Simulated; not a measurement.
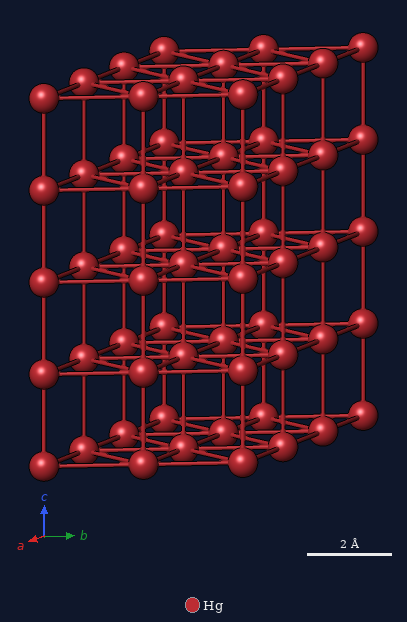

Figure 1. The starting structure (ball-and-stick view of the cell of the calculation, repeated 3 × 2 × 4, seen slightly off an axis). An atom can appear more than once, as a periodic image.

Geometry relaxation, with input and output: Hg

The run: geometry relaxation of Hg (P6/mmm, 1 atom in the cell). Method and program: DFT, PBE, PAW with the program's default frozen-core files, scalar-relativistic, no spin polarisation.

Its volume is 0.40 times that of the source entry. It belongs to a series of runs on one base structure; here: shape and atoms relaxed at 0.4 of the volume.

Log
```
Engine: dft, x86_64-unknown-linux-gnu
Pseudopotentials: kind: paw
Pseudopotential: Hg, paw, valence charge 20, recommended cutoff 420 eV (normal), Hg.paw
Functional definition: PBE
  parameter kappa = 0.804
  parameter beta = 0.06672455060314922
  exchange = pbe_x(kappa = kappa, mu = beta*pi^2/3)
  correlation = pbe_c(beta = beta)
Crystal: 1 atoms, lattice volume = 11.319 Å³
Basis set: ecut = 420 eV, 217 PW (Γ), exchange–correlation on 36×36×32 points (8 copies of the dense FFT grid, shifted against one another)
Bands: 14, of which v1, the nominal top of the filled ones, is band 10 counted from 1 (9 counted from 0)
Symmetry: 24 space group operations
Space group: P6/mmm (ITA 191), of the structure as read, at distance tolerance 2.2e-5 Å
k-points: 147 of 2028
Non-local potential: Hg, projectors of the file, l = 0: 3, l = 1: 2, l = 2: 2, l = 3: 1
PAW form: soft (Blöchl's): semilocal exchange-correlation on the pseudo side does not see the compensation charge
PAW one-centre angular grid: Hg, 590 points (default); XC on 64 Gauss nodes
Initial density: superposition of atomic densities (neutral atoms: chi_scale 0, normalization atom), corrected by the library's trained network
Initial wavefunctions: pseudopotential atomic-orbital guess
Functional: x = pbe(κ = 0.804, μ = 0.2195149727645171), c = pbe(β = 0.06672455060314922)
SCF iter   1: F=—  HF=-13806.224777 eV  |F-HF|=—  |Δ(HF+E_count)|=         —  Δρ=1.21e-2  dr2=8.82e-3  ethr=1.77e-3  ⟨swp⟩=5.0  Hψ=10509  notcnv=0
preconditioner: auto → none  [metal: Δε(μ)=0.108 eV  Ē_g=22.970 eV  σ=0.100 eV  W_gap=0.26  n_scr=2 (ndim 8)  ℏωp=38.2 eV  f_vac=0.000  D(μ)=0.41/eV (n_scr^D=0)  sad-step TF]
SCF iter   2: F=—  HF=-13806.223545 eV  |F-HF|=—  |Δ(HF+E_count)|=   1.23e-3  Δρ=7.03e-3  dr2=3.10e-3  ethr=4.41e-5  ⟨swp⟩=1.0  Hψ=3234  notcnv=0
SCF iter   3: F=—  HF=-13806.223234 eV  |F-HF|=—  |Δ(HF+E_count)|=   3.11e-4  Δρ=6.18e-4  dr2=2.96e-5  ethr=1.55e-5  ⟨swp⟩=2.3  Hψ=2760  notcnv=0
SCF iter   4: F=—  HF=-13806.223218 eV  |F-HF|=—  |Δ(HF+E_count)|=   1.61e-5  Δρ=1.77e-4  dr2=1.74e-6  ethr=1.48e-7  ⟨swp⟩=2.0  Hψ=3068  notcnv=0
iter 5 did not close the SCF: its close was put off for the readings that it lacked (scf_convergence_deferred on its scf_iter line)
SCF iter   5: F=-13806.223218 eV  HF=-13806.223218 eV  |F-HF|=7.05e-9  |Δ(HF+E_count)|=   1.25e-7  Δρ=2.38e-5  dr2=3.09e-8  ethr=8.68e-9  ⟨swp⟩=2.1  Hψ=3215  notcnv=0
SCF iter   6: F=-13806.223218 eV  HF=-13806.223218 eV  |F-HF|=4.93e-10  |Δ(HF+E_count)|=   1.26e-8  Δρ=4.31e-6  dr2=6.72e-10  ethr=1.54e-10  ⟨swp⟩=4.8  Hψ=10452  notcnv=0
SCF 1 converged in 6 iterations: F = -13806.223218 eV  dr2 = 6.72e-10
  greatest PAW one-centre occupation: 1.000 electrons in one spin orbital (limit 2), on the Hg atom at site 0 (counted from 0), in its partial waves of l = 1
relax step   1: F+E_penalty+E_count = -13806.22321820 eV  Δ(F+E_penalty+E_count) = +0.000e0 eV  max|allowed force component| = 0.000e0 eV/Å  Δτ_max = 0.0000 Å  P = +378.854 GPa  Ω = 11.319 Å³  fix = [volume]  reactions: volume +378.854 GPa  (6 SCF iters, accepted)
Basis set: ecut = 420 eV, 211 PW (Γ), exchange–correlation on 36×36×32 points (8 copies of the dense FFT grid, shifted against one another)
Initial density: handed on by an earlier stage of this run
Initial wavefunctions: those handed on with the density
iter 1 solved again at ethr=5.84e-6 eV; its pass at ethr=3.10e-3 eV (dr2=1.17e-3 eV) is discarded
SCF iter   1: F=—  HF=-13806.258999 eV  |F-HF|=—  |Δ(HF+E_count)|=         —  Δρ=6.44e-3  dr2=1.04e-3  ethr=5.84e-6  ⟨swp⟩=2.0  Hψ=14705  notcnv=0
preconditioner: auto → none  [metal: Δε(μ)=0.063 eV  Ē_g=23.037 eV  σ=0.100 eV  W_gap=0.15  n_scr=2 (ndim 8)  ℏωp=38.2 eV  f_vac=0.000  D(μ)=0.22/eV (n_scr^D=0)]
SCF iter   2: F=—  HF=-13806.259118 eV  |F-HF|=—  |Δ(HF+E_count)|=   1.19e-4  Δρ=3.19e-3  dr2=2.26e-4  ethr=5.19e-6  ⟨swp⟩=1.0  Hψ=2059  notcnv=0
SCF iter   3: F=—  HF=-13806.259205 eV  |F-HF|=—  |Δ(HF+E_count)|=   8.65e-5  Δρ=2.60e-4  dr2=3.79e-6  ethr=1.13e-6  ⟨swp⟩=1.1  Hψ=2092  notcnv=0
SCF iter   4: F=—  HF=-13806.259179 eV  |F-HF|=—  |Δ(HF+E_count)|=   2.56e-5  Δρ=6.68e-5  dr2=3.60e-7  ethr=1.89e-8  ⟨swp⟩=2.1  Hψ=3147  notcnv=0
SCF iter   5: F=-13806.259179 eV  HF=-13806.259179 eV  |F-HF|=2.45e-9  |Δ(HF+E_count)|=   1.47e-7  Δρ=9.99e-6  dr2=4.95e-9  ethr=5.00e-10  ⟨swp⟩=7.3  Hψ=10576  notcnv=0
SCF 2 converged in 5 iterations: F = -13806.259179 eV  dr2 = 4.95e-9
relax step   2: F+E_penalty+E_count = -13806.25917886 eV  Δ(F+E_penalty+E_count) = -3.596e-2 eV  max|allowed force component| = 0.000e0 eV/Å  Δτ_max = 0.0000 Å  P = +378.621 GPa  Ω = 11.319 Å³  energy of the carried Pulay correction = -2.193e-5 eV  fix = [volume]  reactions: volume +378.621 GPa  (5 SCF iters, dr2 threshold 1.00e-7 eV, accepted)
iter 1 solved again at ethr=3.06e-7 eV; its pass at ethr=3.10e-3 eV (dr2=6.12e-5 eV) is discarded
SCF iter   1: F=—  HF=-13806.270460 eV  |F-HF|=—  |Δ(HF+E_count)|=         —  Δρ=1.66e-3  dr2=5.70e-5  ethr=3.06e-7  ⟨swp⟩=2.1  Hψ=14690  notcnv=0
preconditioner: auto → none  [metal: Δε(μ)=0.013 eV  Ē_g=23.029 eV  σ=0.100 eV  W_gap=0.03  n_scr=2 (ndim 8)  ℏωp=38.2 eV  f_vac=0.000  D(μ)=0.31/eV (n_scr^D=0)]
SCF iter   2: F=—  HF=-13806.270447 eV  |F-HF|=—  |Δ(HF+E_count)|=   1.23e-5  Δρ=8.27e-4  dr2=1.28e-5  ethr=2.85e-7  ⟨swp⟩=1.0  Hψ=2062  notcnv=0
SCF iter   3: F=—  HF=-13806.270453 eV  |F-HF|=—  |Δ(HF+E_count)|=   6.08e-6  Δρ=8.15e-5  dr2=3.61e-7  ethr=6.40e-8  ⟨swp⟩=1.9  Hψ=2329  notcnv=0
SCF iter   4: F=-13806.270453 eV  HF=-13806.270453 eV  |F-HF|=1.75e-8  |Δ(HF+E_count)|=   5.73e-8  Δρ=1.81e-5  dr2=2.45e-8  ethr=5.00e-10  ⟨swp⟩=7.0  Hψ=10766  notcnv=0
SCF 3 converged in 4 iterations: F = -13806.270453 eV  dr2 = 2.45e-8
relax step   3: F+E_penalty+E_count = -13806.27045323 eV  Δ(F+E_penalty+E_count) = -1.127e-2 eV  max|allowed force component| = 0.000e0 eV/Å  Δτ_max = 0.0000 Å  P = +377.465 GPa  Ω = 11.319 Å³  energy of the carried Pulay correction = -1.410e-5 eV  fix = [volume]  reactions: volume +377.465 GPa  (4 SCF iters, dr2 threshold 1.00e-7 eV, accepted)
iter 1 solved again at ethr=2.34e-8 eV; its pass at ethr=3.10e-3 eV (dr2=4.69e-6 eV) is discarded
SCF iter   1: F=—  HF=-13806.270616 eV  |F-HF|=—  |Δ(HF+E_count)|=         —  Δρ=1.96e-4  dr2=9.56e-7  ethr=2.34e-8  ⟨swp⟩=2.3  Hψ=12764  notcnv=0
preconditioner: auto → none  [metal: Δε(μ)=0.057 eV  Ē_g=23.028 eV  σ=0.100 eV  W_gap=0.14  n_scr=2 (ndim 8)  ℏωp=38.2 eV  f_vac=0.000  D(μ)=0.30/eV (n_scr^D=0)]
SCF iter   2: F=—  HF=-13806.270597 eV  |F-HF|=—  |Δ(HF+E_count)|=   1.96e-5  Δρ=9.35e-5  dr2=1.88e-7  ethr=4.78e-9  ⟨swp⟩=2.1  Hψ=2781  notcnv=0
SCF iter   3: F=-13806.270597 eV  HF=-13806.270597 eV  |F-HF|=6.83e-9  |Δ(HF+E_count)|=   6.46e-8  Δρ=1.48e-5  dr2=1.17e-8  ethr=5.00e-10  ⟨swp⟩=6.9  Hψ=9864  notcnv=0
SCF 4 converged in 3 iterations: F = -13806.270597 eV  dr2 = 1.17e-8
relax step   4: F+E_penalty+E_count = -13806.27059677 eV  Δ(F+E_penalty+E_count) = -1.435e-4 eV  max|allowed force component| = 0.000e0 eV/Å  Δτ_max = 0.0000 Å  P = +377.522 GPa  Ω = 11.319 Å³  energy of the carried Pulay correction = -1.484e-5 eV  fix = [volume]  reactions: volume +377.522 GPa  (3 SCF iters, dr2 threshold 1.00e-7 eV, accepted)
Basis set: ecut = 420 eV, 211 PW (Γ), exchange–correlation on 32×32×32 points (8 copies of the dense FFT grid, shifted against one another)
Initial wavefunctions: pseudopotential atomic-orbital guess (no wavefunctions were taken with the density)
iter 1 solved again at ethr=2.79e-8 eV; its pass at ethr=3.10e-3 eV (dr2=5.59e-6 eV) is discarded
SCF iter   1: F=—  HF=-13806.270629 eV  |F-HF|=—  |Δ(HF+E_count)|=         —  Δρ=2.81e-4  dr2=3.30e-7  ethr=2.79e-8  ⟨swp⟩=3.0  Hψ=15984  notcnv=0
preconditioner: auto → none  [metal: Δε(μ)=0.058 eV  Ē_g=23.028 eV  σ=0.100 eV  W_gap=0.14  n_scr=2 (ndim 8)  ℏωp=38.2 eV  f_vac=0.000  D(μ)=0.30/eV (n_scr^D=0)]
SCF iter   2: F=—  HF=-13806.270615 eV  |F-HF|=—  |Δ(HF+E_count)|=   1.43e-5  Δρ=1.40e-4  dr2=7.28e-8  ethr=1.65e-9  ⟨swp⟩=2.0  Hψ=2372  notcnv=0
SCF iter   3: F=—  HF=-13806.270618 eV  |F-HF|=—  |Δ(HF+E_count)|=   2.98e-6  Δρ=1.18e-5  dr2=4.25e-9  ethr=3.64e-10  ⟨swp⟩=2.2  Hψ=3078  notcnv=0
SCF iter   4: F=-13806.270618 eV  HF=-13806.270618 eV  |F-HF|=5.28e-10  |Δ(HF+E_count)|=   1.24e-8  Δρ=2.07e-6  dr2=4.61e-11  ethr=1.12e-11  ⟨swp⟩=6.3  Hψ=9710  notcnv=0
SCF 5 converged in 4 iterations: F = -13806.270618 eV  dr2 = 4.61e-11
relax step   5: F+E_penalty+E_count = -13806.27061765 eV  Δ(F+E_penalty+E_count) = -2.087e-5 eV  max|allowed force component| = 0.000e0 eV/Å  Δτ_max = 0.0000 Å  P = +377.518 GPa  Ω = 11.319 Å³  fix = [volume]  reactions: volume +377.518 GPa  stress off target by 1.92e-1 GPa on what of the cell is left free  SCF on the basis re-selected at this cell (its energy is not comparable with the rows above)  (4 SCF iters)
```

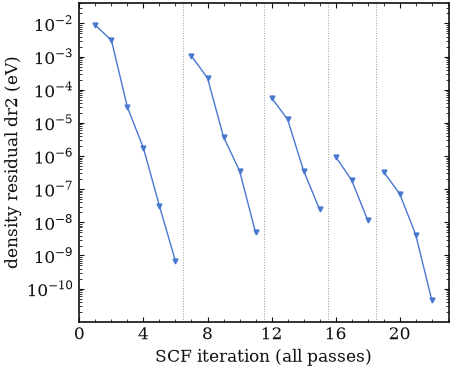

Figure 2. Convergence of the self-consistent field: density residual dr2 against the SCF iteration. The dotted lines part the SCF passes of the relaxation: geometry steps, rejected trials and re-solves on a re-selected basis. The 5 passes take 3 to 6 iterations each, 22 in all.

```
basis re-selected at this cell: Δ(F+E_penalty+E_count) = -2.087e-5 eV, ΔP = -0.004 GPa vs the last step (what re-selecting the basis moved, of the pressure what is left beyond the Pulay correction that the steps carried, after the strain that the cell walked since its last selection, with what the two solves' SCF thresholds leave and, on support functions, any second-order correction that the steps lacked; it is no measure of the basis error at this ecutwfc). The dense FFT grid was sized anew with the basis: this SCF ran on 16×16×16 points, the steps before it on 18×18×16, so part of this shift can come from that change (see relax.cell in the input reference). This SCF's stress stands 1.92e-1 GPa from its target on what of the cell is left free (relax.cell.stress_tol is 7.50e-1 GPa) and its largest allowed force component is 0.00e0 eV/Å (relax.f_tol is 5.00e-3 eV/Å): within both
SCF converged after 4 iterations
Free energy (F): -13806.270618 eV
Harris-Foulkes:  -13806.270618 eV  (|F-HF|=5.28e-10)
Internal energy: -13806.260649 eV  (E = F + TS)
E sigma→0 (E₀):  -13806.265633 eV
Entropy (-TS):   -0.009968 eV (-9.968 meV/atom)
Fermi energy:    38.830314 eV
--- Per-component energies (eV) ---
  E_band       = -13.032672
  E_kinetic    = 633.929670
  E_local      = -1335.616095  (includes V_loc(G=0)·N_el)
  E_nonlocal   = 71.557333
  E_hartree    = 668.375654
  E_xc         = -230.539914
  E_vxc        = -276.167636  (∫ρ·V_xc dr)
  E_paw        = -9946.378360  (= ΣΔE_a)
  E_vpaw       = -443.488156  (= ΣTr[D̂ρ^β])
  E_aug_tail   = 0.000948  (compensation charges beyond the density's cutoff)
  E_ewald      = -3667.589884
  E_smearing   = -0.009968  (= −TS)
  E_closure    = 0.000000  (closes the sum)
  Σ components = -13806.270618   (vs F -13806.270618, Δ=0.00e0)
--- Forces (eV/Å), atoms counted from 1 ---
  atom   1  Hg    -0.00000000    -0.00000000     0.00000000
  max |Σ_I F_I| component: 1.64e-32 eV/Å
--- Stress (GPa, compression-positive) ---
      377.422187      -0.000000       0.000000
       -0.000000     377.422187       0.000000
        0.000000       0.000000     377.710697
  P = ⅓ Tr σ = 377.5184 GPa (3775.184 kbar)
--- Band table (eV; the first three rows and the last of 147) ---
  k-point 0: bands = ["-80.8372", "-28.9670", "-28.9509", "-28.9509", "19.3739", "21.5593", "25.3068", "25.3068", "30.5671", "30.5671", "48.5584", "49.5494", "57.3429", "57.3429"]
  k-point 1: bands = ["-80.8323", "-29.0402", "-28.9451", "-28.9451", "19.5959", "21.8766", "25.3469", "25.3469", "30.3304", "30.3304", "48.1454", "48.7116", "58.0521", "58.0521"]
  k-point 2: bands = ["-80.8188", "-29.2377", "-28.9292", "-28.9292", "20.1237", "22.8983", "25.4578", "25.4578", "29.7194", "29.7194", "45.3881", "49.1599", "60.0745", "60.0745"]
  k-point 146: bands = ["-80.6630", "-29.8301", "-29.6504", "-29.5003", "22.7487", "23.6369", "25.7745", "26.9395", "31.9309", "42.2689", "45.2558", "47.8802", "49.0232", "49.2929"]
--- Relaxed structure (4 steps of the walk, 4 accepted, 1 SCFs on fresh bases) ---
  F+E_penalty+E_count = -13806.27061765 eV   max|allowed force component| = 0.000e0 eV/Å   (the final SCF, on the basis selected at the relaxed cell)
  cell:  # Å, volume = 11.3190 Å³
    - [2.3844233924356306, 2.854855345045422e-11, 0.0]
    - [-1.192211696242539, 2.064971231212854, 0.0]
    - [0.0, 0.0, 2.298857426589679]
  atoms:
    - { symbol: Hg, position: [0.0, 0.0, 0.0] }
```

File rho_z.tsv
```
# z_ang	rho[e/angstrom^3]
# format = dft-planar-average/11
# lattice	2.384423392	0.000000000	0.000000000
# lattice	-1.192211696	2.064971231	0.000000000
# lattice	0.000000000	0.000000000	2.298857427
# sites	1
# site	80	0.000000000	0.000000000	0.000000000
0.000000	3.748969e0
0.143679	3.528331e0
0.287357	2.945985e0
0.431036	2.188675e0
0.574714	1.461673e0
0.718393	9.088827e-1
0.862072	5.839525e-1
1.005750	4.418514e-1
1.149429	4.032915e-1
1.293107	4.418514e-1
1.436786	5.839525e-1
1.580464	9.088827e-1
1.724143	1.461673e0
1.867822	2.188675e0
2.011500	2.945985e0
2.155179	3.528331e0
```

File v_z.tsv
```
# z_ang	v_es[eV]	v_tot[eV]
# format = dft-planar-average/11
# xc	pbe
# density_cutoff_ev	1680
# datasets	Hg=:simpson_from_first_knot:soft
# lattice	2.384423392	0.000000000	0.000000000
# lattice	-1.192211696	2.064971231	0.000000000
# lattice	0.000000000	0.000000000	2.298857427
# sites	1
# site	80	0.000000000	0.000000000	0.000000000
0.000000	7.846768e0	-1.151827e1
0.143679	8.430736e0	-1.068119e1
0.287357	1.024827e1	-8.077588e0
0.431036	1.341827e1	-3.692445e0
0.574714	1.790414e1	2.331265e0
0.718393	2.314756e1	9.158814e0
0.862072	2.793260e1	1.535324e1
1.005750	3.091633e1	1.913790e1
1.149429	3.179310e1	2.013470e1
1.293107	3.091633e1	1.913790e1
1.436786	2.793260e1	1.535324e1
1.580464	2.314756e1	9.158814e0
1.724143	1.790414e1	2.331265e0
1.867822	1.341827e1	-3.692445e0
2.011500	1.024827e1	-8.077588e0
2.155179	8.430736e0	-1.068119e1
```

Trajectory as extended XYZ (Å, eV, eV/Å), 5 frames, from step=1 to step=5
```
1
Lattice="2.4111 0.0000 0.0000 -1.2055 2.0880 0.0000 0.0000 0.0000 2.2483" Properties=species:S:1:pos:R:3:forces:R:3 step=1 energy=-13806.22322 pressure_GPa=378.85
Hg    0.0000    0.0000    0.0000    0.0000   0.0000   0.0000
1
Lattice="2.3720 0.0000 0.0000 -1.1860 2.0542 0.0000 0.0000 0.0000 2.3230" Properties=species:S:1:pos:R:3:forces:R:3 step=2 energy=-13806.25918 pressure_GPa=378.62
Hg    0.0000    0.0000    0.0000    0.0000   0.0000   0.0000
1
Lattice="2.3857 0.0000 0.0000 -1.1929 2.0661 0.0000 0.0000 0.0000 2.2963" Properties=species:S:1:pos:R:3:forces:R:3 step=3 energy=-13806.27045 pressure_GPa=377.47
Hg    0.0000    0.0000    0.0000    0.0000   0.0000   0.0000
1
Lattice="2.3844 0.0000 0.0000 -1.1922 2.0650 0.0000 0.0000 0.0000 2.2989" Properties=species:S:1:pos:R:3:forces:R:3 step=4 energy=-13806.27060 pressure_GPa=377.52
Hg    0.0000    0.0000    0.0000    0.0000   0.0000   0.0000
1
Lattice="2.3844 0.0000 0.0000 -1.1922 2.0650 0.0000 0.0000 0.0000 2.2989" Properties=species:S:1:pos:R:3:forces:R:3 step=5 energy=-13806.27062 pressure_GPa=377.52
Hg    0.0000    0.0000    0.0000    0.0000   0.0000   0.0000
```

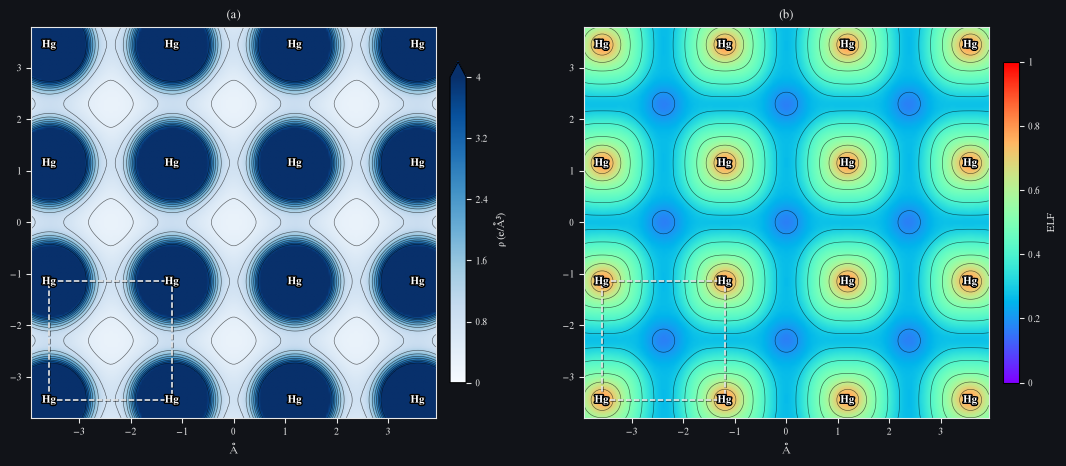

Figure 3. (a) valence electron density; (b) electron localisation function on the (100) plane of the conventional cell. Hg–Hg (2.30 Å): the density is about 0.91 e/Å³ at the midpoint; the ELF is about 0.25 at the midpoint (no shared electron pair). Hg–Hg (2.38 Å): ρ is about 0.78 e/Å³ halfway; the ELF is about 0.25 at the midpoint (no localised pair between them). Away from the nuclei the density in this plane falls to 0.27 e/Å³ at its lowest. The strong features right at Hg lie inside the PAW spheres (semicore, d or f shells) and say nothing about bonding. The fields are those of the smooth PAW valence density.

This output came from the following input.

The input
```yaml
crystal:
  lattice:
    - [2.4110651679, 0.0, 0.0]
    - [-1.205532584, 2.0880436856, 0.0]
    - [0.0, 0.0, 2.2483343065]
  atoms:
    - { symbol: Hg, position: [0.0, 0.0, 0.0] }
kpoints:
  mp_grid: { grid: [13, 13, 12] }
scf:
  occupations: { method: fermi_dirac, width: 0.1 }
hamiltonian:
  xc: pbe
  pseudopotentials: { kind: paw }
output:
  forces: true
  stress: true
  write_density: true
  write_potential: true
  elf: true
  volumetric_format: npy
relax:
  f_tol: 0.005
  max_steps: 30
  cell: { stress_tol: 0.75, fix: [volume] }
```

Command:
```bash
dft run input.yaml --threads 1 --pin off --max-ram 2048MiB --backend cpu --events-out ev --progress --plain --runs-dir out
```

Summary

```json
{"quantity": "outcome", "value": "converged"}
{"quantity": "space group (tolerance 0.01 Å)", "value": "P6/mmm (191)"}
{"quantity": "electrons treated", "value": "20"}
{"quantity": "free energy", "value": "−13806.2706 eV"}
{"quantity": "Fermi energy", "value": "38.830 eV"}
{"quantity": "pressure", "value": "377.52 GPa"}
{"quantity": "final volume", "value": "11.32 Å³"}
{"quantity": "largest force (length of the vector) at the end", "value": "under 0.001 eV/Å"}
{"quantity": "final cell", "value": "a = 2.384 Å, b = 2.384 Å, c = 2.299 Å, α = 90.00°, β = 90.00°, γ = 120.00°"}
{"quantity": "hardware", "value": "1 thread of Intel Xeon (Granite Rapids), 32 GiB of memory available, shared host"}
{"quantity": "wall time", "value": "3.2 s"}
{"quantity": "peak memory", "value": "0.37 GiB"}
```

Spin–orbit coupling is left out, which matters for Hg. The cell is under a pressure of 378 GPa at this level, so it is not at its volume of zero pressure.
